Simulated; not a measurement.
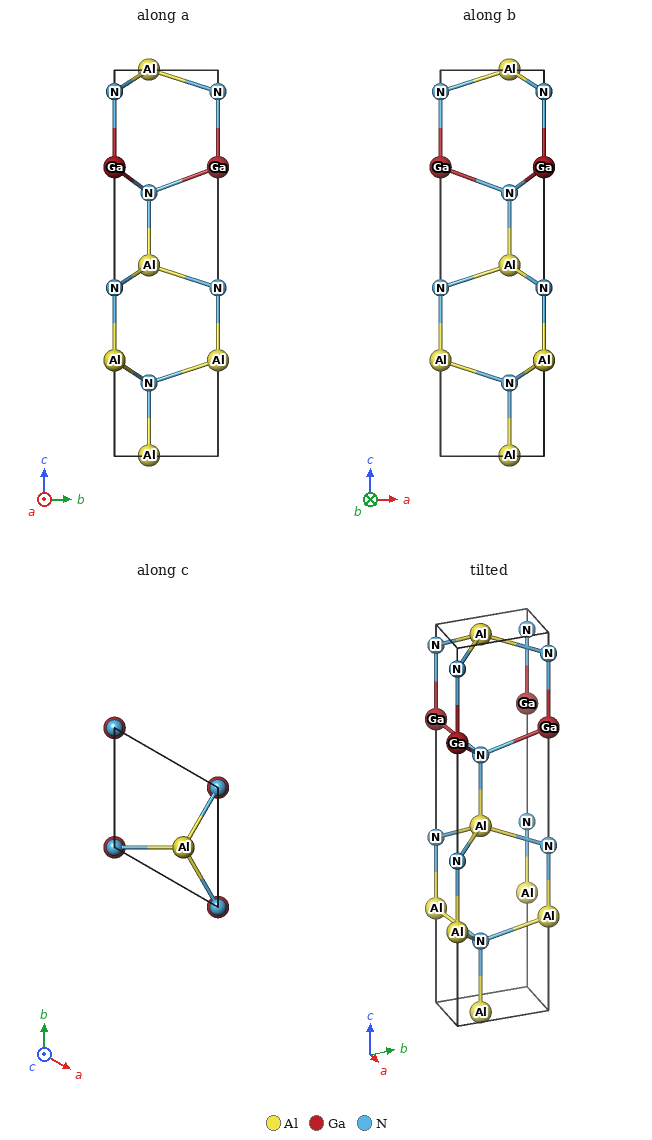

The image is a ball-and-stick drawing of a crystal, viewed along the a axis, along the b axis, along the c axis and slightly off an axis. The conventional unit cell is outlined; an atom on or near a face, edge or corner is repeated at each equivalent position.

Lattice parameters: a = 3.2108 Å, b = 3.2108 Å, c = 10.3757 Å, α = 90.000°, β = 90.000°, γ = 120.000°.

**Record the structure as a CIF in P1 with every atom of the cell, with free fractional coordinates to two decimals.**

```cif
data_structure
_symmetry_space_group_name_H-M 'P 1'
_symmetry_Int_Tables_number 1
_cell_length_a 3.2108
_cell_length_b 3.2108
_cell_length_c 10.3757
_cell_angle_alpha 90.000
_cell_angle_beta 90.000
_cell_angle_gamma 120.000
_cell_volume 92.64
loop_
_atom_site_label
_atom_site_type_symbol
_atom_site_fract_x
_atom_site_fract_y
_atom_site_fract_z
_atom_site_occupancy
Al1 Al 0.6667 0.3333 0.00 1
Al2 Al 0.6667 0.3333 0.50 1
Al3 Al 0.00 0.00 0.25 1
Ga1 Ga 0.00 0.00 0.75 1
N1 N 0.6667 0.3333 0.19 1
N2 N 0.6667 0.3333 0.68 1
N3 N 0.00 0.00 0.44 1
N4 N 0.00 0.00 0.94 1
```

The cell started as a structure type filled with these elements by a generator (whether the compound takes this form wasn't checked). It was relaxed at fixed volume with DFT PBE, scalar-relativistic, plane waves, PAW.

At this level of theory the run's own cell isn't at rest (stretched, at -10 GPa), so its distances can differ from those at equilibrium, the more so the softer the solid.

The PBE fixed-volume relaxation behind this (8 atoms in its input) took 16 s (wall time) on 4 threads of Arm Neoverse V2, with a peak memory of 0.49 GiB. The command was `dft run input.yaml --threads 4 --pin off --max-ram 8192MiB --backend cpu --events-out ev --progress --plain --runs-dir out`. The host was shared, and the program was a development build.
